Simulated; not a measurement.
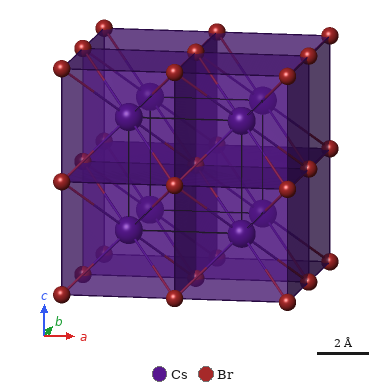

This polyhedral model is shown slightly off an axis. One conventional unit cell is framed, with atoms on its boundary repeated. Some atoms of the next cells are drawn as well.

CsBr, caesium chloride (CsCl, B2) type, space group Pm-3m (No. 221), a = 4.548 Å, b = 4.548 Å, c = 4.548 Å, α = 90.00°, β = 90.00°, γ = 90.00°. The model was built from a structure type filled with these elements by a generator (whether the compound takes this form wasn't checked). The cell was then strained or its atoms displaced on purpose. The program was used for an electronic-structure calculation on it.

This one geometry was computed with an electronic-structure code (DFT, plane waves, PAW) at three levels of theory: PBE, HSE06 and r2SCAN. It was relaxed with r2SCAN and then strained.

How does the band gap change with the level of theory?

Answer. PBE: a gap of 3.90 eV, indirect; r2SCAN: a gap of 4.60 eV, indirect; HSE06: a gap of 5.02 eV, indirect.

Collect the results in a table.

Answer.
| level | cutoff (eV) | k-mesh of the run's cell | gap (eV) | pressure (GPa) |
| --- | --- | --- | --- | --- |
| PBE | 420 | 6×6×6 | 3.90 | -1.0 |
| HSE06 | 420 | 4×4×4 | 5.02 | -1.2 |
| r2SCAN | 500 | 6×6×6 | 4.60 | -1.6 |

Gaps are taken on the k-mesh, the band path or extra points of each run.

Wall time of the runs with 2 atoms in the input: PBE single point, 3.6 s; r2SCAN single point, 5.9 s; HSE06 single point, 72 s. They ran on 4 threads (processor not recorded). Launch command: `dft run input.yaml --threads 4 --pin off --max-ram 3686MiB --backend cpu --events-out ev --progress --plain --runs-dir out`. This isn't a like-for-like benchmark. The program was a development build.
